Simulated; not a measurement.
# What a change does: single-point calculation on Os

System: Os (Cmcm, 2 atoms in the cell).
Method of run A: DFT, PBEsol, plane waves (420 eV) with PAW, scalar-relativistic, no spin polarisation.

Text and figures count atoms from 1; the logs count them from 0 in places.

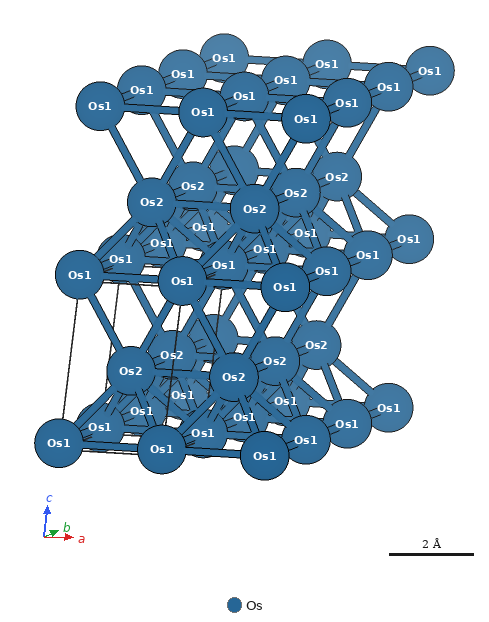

The structure as given in the input (ball-and-stick view of the reduced cell, repeated 2 × 3 × 2, seen slightly off an axis; atoms are numbered from 1 in the order of the input). Near neighbours in the crystal (not all of them lie inside the picture): Os has 10 Os at 2.49 to 2.68 Å.

### Input file, run A
```yaml
crystal:
  lattice:
    - [-2.9504554491, 2.5453730994, 1.3082517254]
    - [2.5453730994, -2.9504554491, 1.3082517254]
    - [2.2331806163, 2.2331806163, -2.0501607908]
  atoms:
    - { symbol: Os, position: [0.9801404261, 0.0198595739, 0.0] }
    - { symbol: Os, position: [0.7698595739, 0.2301404261, 0.5] }
hamiltonian:
  xc: pbesol
  pseudopotentials:
    kind: paw
    paw:
      Os: "pseudopotentials/Os.paw"
basis:
  ecutwfc: 420
  fft_grid_basis: typed
kpoints:
  mp_grid: { grid: [27, 27, 19], shift: [0, 0, 0] }
magnetization:
  spin_polarized: false
scf:
  occupations: { method: fermi_dirac, width: 0.1 }
output:
  stress: true
  write_density: true
  write_potential: true
  elf: true
  volumetric_format: npy
```

Hardware: 2 threads of an Arm (aarch64) CPU, shared host.

### Output, shortened to warnings, some set-up lines, iterations and results (run A)
```
Warning: [file] the record states the generating functional pbe (its physics header spells it `PBE`), which answers neither for hamiltonian.xc's functional nor for the pbesol family's — results may be inconsistent (PPs are generated against a specific XC)
Basis set: ecut = 420 eV, 541 PW (Γ)
Symmetry: 4 space group operations
k-points: 3598 of 13851
Initial density: superposition of atomic densities (neutral atoms: chi_scale 0, normalization atom), corrected by the library's trained network
[...]
SCF iter   1: F=—  HF=-22501.057498 eV  |F-HF|=—  |Δ(HF+E_count)|=         —  Δρ=1.22e-2  dr2=1.54e-2  ethr=1.77e-3  ⟨swp⟩=4.9  Hψ=294154  notcnv=0
SCF iter   2: F=—  HF=-22501.056330 eV  |F-HF|=—  |Δ(HF+E_count)|=   1.17e-3  Δρ=6.86e-3  dr2=4.82e-3  ethr=4.80e-5  ⟨swp⟩=1.9  Hψ=115049  notcnv=0
SCF iter   3: F=—  HF=-22501.056035 eV  |F-HF|=—  |Δ(HF+E_count)|=   2.95e-4  Δρ=6.13e-4  dr2=2.43e-4  ethr=1.51e-5  ⟨swp⟩=2.2  Hψ=105275  notcnv=0
SCF iter   4: F=—  HF=-22501.055975 eV  |F-HF|=—  |Δ(HF+E_count)|=   6.01e-5  Δρ=2.74e-4  dr2=3.42e-5  ethr=7.61e-7  ⟨swp⟩=2.0  Hψ=101758  notcnv=0
SCF iter   5: F=—  HF=-22501.055964 eV  |F-HF|=—  |Δ(HF+E_count)|=   1.04e-5  Δρ=6.55e-5  dr2=5.85e-7  ethr=1.07e-7  ⟨swp⟩=2.0  Hψ=100777  notcnv=0
SCF iter   6: F=-22501.055964 eV  HF=-22501.055964 eV  |F-HF|=3.06e-8  |Δ(HF+E_count)|=   1.15e-7  Δρ=1.41e-5  dr2=5.54e-8  ethr=3.13e-10  ⟨swp⟩=9.2  Hψ=485790  notcnv=0
SCF 1 converged in 6 iterations: F = -22501.055964 eV  dr2 = 5.54e-8
SCF converged after 6 iterations
Free energy (F): -22501.055964 eV
Harris-Foulkes:  -22501.055964 eV  (|F-HF|=3.06e-8)
Internal energy: -22501.020264 eV  (E = F + TS)
E sigma→0 (E₀):  -22501.038114 eV
Entropy (-TS):   -0.035700 eV (-17.850 meV/atom)
Fermi energy:    26.271571 eV
--- Per-component energies (eV) ---
  E_band       = -124.751206
  E_kinetic    = 1132.717039
  E_local      = -1698.907678  (includes V_loc(G=0)·N_el)
  E_nonlocal   = 5.345891
  E_hartree    = 716.656713
  E_xc         = -533.060303
  E_vxc        = -570.950619  (∫ρ·V_xc dr)
  E_paw        = -17761.520626  (= ΣΔE_a)
  E_vpaw       = -426.263182  (= ΣTr[D̂ρ^β])
  E_aug_tail   = -0.000142  (compensation charges beyond the density's cutoff)
  E_ewald      = -4362.747024
  E_core_change = 0.495866  (= ΣΔE_core)
  E_smearing   = -0.035700  (= −TS)
  E_closure    = 0.000000  (closes the sum)
  Σ components = -22501.055964   (vs F -22501.055964, Δ=0.00e0)
--- Stress (GPa, compression-positive) ---
       40.660267      -0.318000       0.978117
       -0.318000      40.660267       0.978117
        0.978117       0.978117      34.148237
  P = ⅓ Tr σ = 38.4896 GPa (384.896 kbar)
```

The input of run B differs as follows (lines with − go, lines with + come):
```diff
-    - [-2.9504554491, 2.5453730994, 1.3082517254]
-    - [2.5453730994, -2.9504554491, 1.3082517254]
-    - [2.2331806163, 2.2331806163, -2.0501607908]
+    - [-3.150400684, 2.7178668825, 1.396908783]
+    - [2.7178668825, -3.150400684, 1.396908783]
+    - [2.3845178694, 2.3845178694, -2.1890952327]
```

How does run B compare with run A?

With the same functional and potentials, run B lies 72.9 meV per atom higher. The pressure goes from 38.49 to −32.87 GPa. The volume per atom goes from 13.77 to 16.77 Å³. The number of SCF iterations is the same. The plane waves at Γ go from 541 to 661.

### Output, shortened to warnings, some set-up lines, iterations and results (run B)
```
Warning: [file] the record states the generating functional pbe (its physics header spells it `PBE`), which answers neither for hamiltonian.xc's functional nor for the pbesol family's — results may be inconsistent (PPs are generated against a specific XC)
Basis set: ecut = 420 eV, 661 PW (Γ)
Symmetry: 4 space group operations
k-points: 3598 of 13851
Initial density: superposition of atomic densities (neutral atoms: chi_scale 0, normalization atom), corrected by the library's trained network
[...]
SCF iter   1: F=—  HF=-22500.911911 eV  |F-HF|=—  |Δ(HF+E_count)|=         —  Δρ=1.09e-2  dr2=1.85e-2  ethr=1.77e-3  ⟨swp⟩=4.2  Hψ=277983  notcnv=0
SCF iter   2: F=—  HF=-22500.910482 eV  |F-HF|=—  |Δ(HF+E_count)|=   1.43e-3  Δρ=6.02e-3  dr2=5.41e-3  ethr=5.79e-5  ⟨swp⟩=1.6  Hψ=117244  notcnv=0
SCF iter   3: F=—  HF=-22500.910117 eV  |F-HF|=—  |Δ(HF+E_count)|=   3.65e-4  Δρ=6.29e-4  dr2=7.33e-5  ethr=1.69e-5  ⟨swp⟩=2.1  Hψ=99912  notcnv=0
SCF iter   4: F=—  HF=-22500.910118 eV  |F-HF|=—  |Δ(HF+E_count)|=   1.53e-6  Δρ=1.16e-4  dr2=4.50e-6  ethr=2.29e-7  ⟨swp⟩=2.0  Hψ=96339  notcnv=0
SCF iter   5: F=—  HF=-22500.910118 eV  |F-HF|=—  |Δ(HF+E_count)|=   3.38e-7  Δρ=2.78e-5  dr2=3.25e-7  ethr=1.41e-8  ⟨swp⟩=2.0  Hψ=92685  notcnv=0
SCF iter   6: F=-22500.910118 eV  HF=-22500.910118 eV  |F-HF|=1.16e-8  |Δ(HF+E_count)|=   5.67e-8  Δρ=6.83e-6  dr2=2.32e-8  ethr=3.13e-10  ⟨swp⟩=8.0  Hψ=424605  notcnv=0
SCF 1 converged in 6 iterations: F = -22500.910118 eV  dr2 = 2.32e-8
SCF converged after 6 iterations
Free energy (F): -22500.910118 eV
Harris-Foulkes:  -22500.910118 eV  (|F-HF|=1.16e-8)
Internal energy: -22500.863517 eV  (E = F + TS)
E sigma→0 (E₀):  -22500.886817 eV
Entropy (-TS):   -0.046601 eV (-23.301 meV/atom)
Fermi energy:    20.611830 eV
--- Per-component energies (eV) ---
  E_band       = -287.397196
  E_kinetic    = 1115.055816
  E_local      = -2074.951699  (includes V_loc(G=0)·N_el)
  E_nonlocal   = 1.509880
  E_hartree    = 827.708525
  E_xc         = -526.095098
  E_vxc        = -561.752390  (∫ρ·V_xc dr)
  E_paw        = -17758.728380  (= ΣΔE_a)
  E_vpaw       = -422.678814  (= ΣTr[D̂ρ^β])
  E_aug_tail   = -0.000143  (compensation charges beyond the density's cutoff)
  E_ewald      = -4085.858283
  E_core_change = 0.495866  (= ΣΔE_core)
  E_smearing   = -0.046601  (= −TS)
  E_closure    = 0.000000  (closes the sum)
  Σ components = -22500.910118   (vs F -22500.910118, Δ=0.00e0)
--- Stress (GPa, compression-positive) ---
      -34.656057       0.126917      -0.863756
        0.126917     -34.656057      -0.863756
       -0.863756      -0.863756     -29.304470
  P = ⅓ Tr σ = -32.8722 GPa (-328.722 kbar)
```

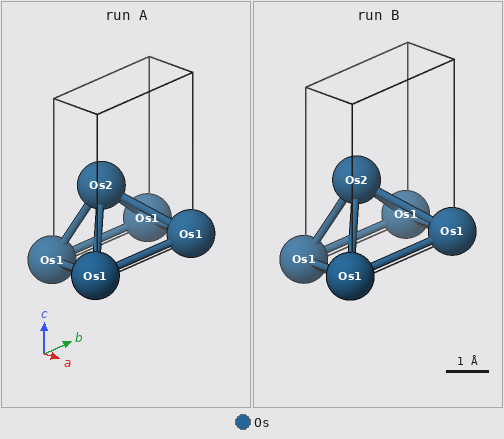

The two input geometries at one scale (ball-and-stick view of the reduced cell, seen slightly off an axis). No atom moves by more than 0.005 Å relative to the cell. The drawn cell changes as follows: a 2.647 → 2.826 Å (+6.8 %), b 2.678 → 2.860 Å (+6.8 %), c 4.110 → 4.389 Å (+6.8 %); the volume changes by +21.7 %. Among the contacts that change: Os1–Os1 2.678 → 2.860 Å, Os1–Os2 2.612 → 2.789 Å.

### The two runs side by side

| quantity | run A | run B |
| --- | --- | --- |
| outcome | converged | converged |
| free energy per atom (eV) | −11250.5280 | −11250.4551 |
| energy per atom, smearing taken to zero (eV) | −11250.5191 | −11250.4434 |
| pressure (GPa) | 38.49 | −32.87 |
| volume per atom (Å³) | 13.77 | 16.77 |
| SCF iterations | 6 | 6 |
| irreducible k-points | 3598 | 3598 |
| plane waves at Γ | 541 | 661 |
| wall time (shared host) | 90 s | 91 s |

For both runs: Warnings: the PAW datasets were made with another functional. Spin–orbit coupling is left out, which matters for Os. For run A: The cell is under a pressure of 38 GPa at this level, so it is not at its volume of zero pressure. For run B: The cell is under a tension of 33 GPa at this level, so it is not at its volume of zero pressure.
